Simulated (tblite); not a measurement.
Single-point calculation of MgBr₂

MgBr₂ (Fm-3m, 3 atoms in the cell), computed with GFN2-xTB tight binding on a periodic cluster of cells at the zone centre (tblite 0.8.0).

The structure was built on a prototype by a generator. The geometry comes from this level: r2SCAN (a point of a series of volumes). It belongs to a series of runs on one base structure; here: volume -12%.

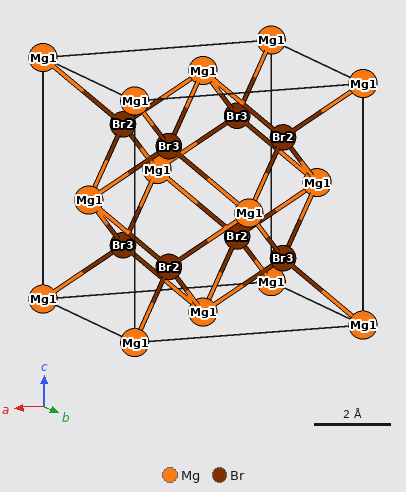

The structure (ball-and-stick view of the cell 4 times as large as that of the calculation, set on its symmetry axes, seen at an oblique angle; atoms are numbered from 1 in the order of the input). Near neighbours in the crystal (not all of them lie inside the picture): Mg has 8 Br at 2.82 Å; Br has 4 Mg at 2.82 Å.

Summary:

```json
{"quantity": "outcome", "value": "converged"}
{"quantity": "space group (tolerance 0.01 Å)", "value": "Fm-3m (225)"}
{"quantity": "electrons treated", "value": "16"}
{"quantity": "total energy", "value": "−241.9738 eV"}
{"quantity": "band gap", "value": "3.31 eV"}
{"quantity": "pressure", "value": "9.51 GPa"}
{"quantity": "hardware", "value": "1 thread of Arm Neoverse V2, 24 GiB of memory available, shared host"}
{"quantity": "wall time", "value": "13 s"}
{"quantity": "peak memory", "value": "0.19 GiB"}
```

Input:
```python
import json
from ase import Atoms
from ase.build import make_supercell
from ase.units import Bohr, GPa, Hartree
from tblite.interface import Calculator

atoms = Atoms(['Mg', 'Br', 'Br'],
              cell=[[0.0, 3.259414, 3.259414], [3.259414, 0.0, 3.259414], [3.259414, 3.259414, 0.0]],
              scaled_positions=[[0.0, -0.0, -0.0], [0.25, 0.25, 0.25], [0.75, 0.75, 0.75]],
              pbc=True)
cluster = make_supercell(atoms, [[-2, 2, 2], [2, -2, 2], [2, 2, -2]])
calc = Calculator('GFN2-xTB', cluster.numbers, cluster.positions / Bohr, lattice=cluster.cell[:] / Bohr, periodic=cluster.pbc)
calc.set('temperature', 0.02 / Hartree)
calc.set('max-iter', 150)
res = calc.singlepoint()
levels = res.get('orbital-energies') * Hartree
nv = round(res.get('orbital-occupations').sum() / 2)
cells = len(cluster) // len(atoms)
out = {'energy_per_cell': res.get('energy') * Hartree / cells, 'homo': levels[nv - 1], 'lumo': levels[nv],
       'stress': (-res.get('virial') * Hartree / cluster.get_volume() / GPa).tolist(), 'charges': res.get('charges')[:len(atoms)].tolist(), 'electrons': 2 * nv / cells}
json.dump(out, open('results.json', 'w'))
for key, value in out.items():
    print(key, value)
```

Command:
```bash
python run.py
```

The program's output:
```
------------------------------------------------------------
  cycle        total energy    energy error   density error
------------------------------------------------------------
      1     -269.5062633956  -2.6973121E+02   3.9460988E-01
      2     -281.9717186084  -1.2465455E+01   1.5807618E-01
      3     -283.8058775964  -1.8341590E+00   6.5882199E-02
      4     -283.7423347373   6.3542859E-02   6.2790878E-02
      5     -267.0009056750   1.6741429E+01   3.2087150E-01
      6     -279.0367517649  -1.2035846E+01   1.6814021E-01
      7     -283.0376467726  -4.0008950E+00   8.3561515E-02
      8     -284.3981016475  -1.3604549E+00   2.7341030E-02
      9     -284.5545515675  -1.5644992E-01   2.4703796E-03
     10     -284.5528954903   1.6560772E-03   3.8420659E-03
     11     -284.5555612410  -2.6657507E-03   1.3819060E-03
     12     -284.5558707712  -3.0953017E-04   5.8441064E-04
     13     -284.5559056741  -3.4902950E-05   3.7900634E-04
     14     -284.5558906258   1.5048315E-05   4.0529697E-04
     15     -284.5559119489  -2.1323087E-05   2.6891983E-04
     16     -284.5559207412  -8.7922500E-06   1.8540437E-04
     17     -284.5559283670  -7.6258102E-06   4.7003237E-05
     18     -284.5559287519  -3.8493033E-07   2.2403565E-05
     19     -284.5559288623  -1.1045125E-07   2.1671337E-06
------------------------------------------------------------

 total:                                  12.223 sec
energy_per_cell -241.973788306113
homo -12.232078051422414
lumo -8.918798353745872
stress [[9.506907235456277, -2.1633704218265823e-06, -2.1633704253802916e-06], [-2.163370421778386e-06, 9.506907235456277, -2.1633704068539544e-06], [-2.163370425420761e-06, -2.1633704068901727e-06, 9.506907235456636]]
charges [0.5275713501375344, -0.263790630231837, -0.2637858605289989]
electrons 16.0
```
